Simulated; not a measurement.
System: zincblende GaAs, space group F-43m (No. 216), 2 atoms in the primitive cell; at the first point, cubic a = 5.659 Å, relaxed at zero pressure beforehand. The cell is squeezed uniformly and kept in this structure, whether or not it stays the stable one. Computed with an electronic-structure code: PBEsol, all-electron LAPW, no spin polarisation, no spin-orbit coupling, 11×11×11 k mesh, Fermi-Dirac smearing of 0.08 eV.

### How will the gap change from 0 GPa to 156 GPa?

The gap first widens from 0.42 eV to 1.09 eV at 12 GPa, then narrows and closes on the mesh between 48 GPa and 156 GPa.

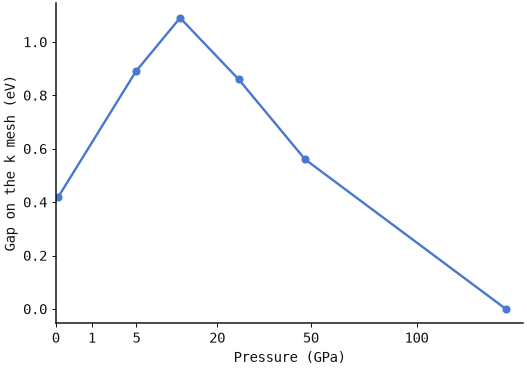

Smallest gap on the k mesh (the pressure axis goes as the square root).

| pressure | gap (eV) | V/V0 |
| --- | --- | --- |
| 0 GPa | 0.42 | 1.00 |
| 5 GPa | 0.89 | 0.94 |
| 12 GPa | 1.09 | 0.88 |
| 26 GPa | 0.86 | 0.80 |
| 48 GPa | 0.56 | 0.72 |
| 156 GPa | none | 0.55 |

Spin-orbit coupling is left out, which matters for As. LDA, GGA and most meta-GGA functionals understate gaps. A mesh with an odd division misses points of the zone boundary, where band edges can lie.

Time and hardware: 6 timed runs behind this (inputs of 2 atoms) needed 55 to 83 s of wall time each (median 69 s), on one thread of Intel Xeon at 2.5 GHz (Skylake/Cascade Lake). The hosts were shared, so the times are rough. The program was a development build.
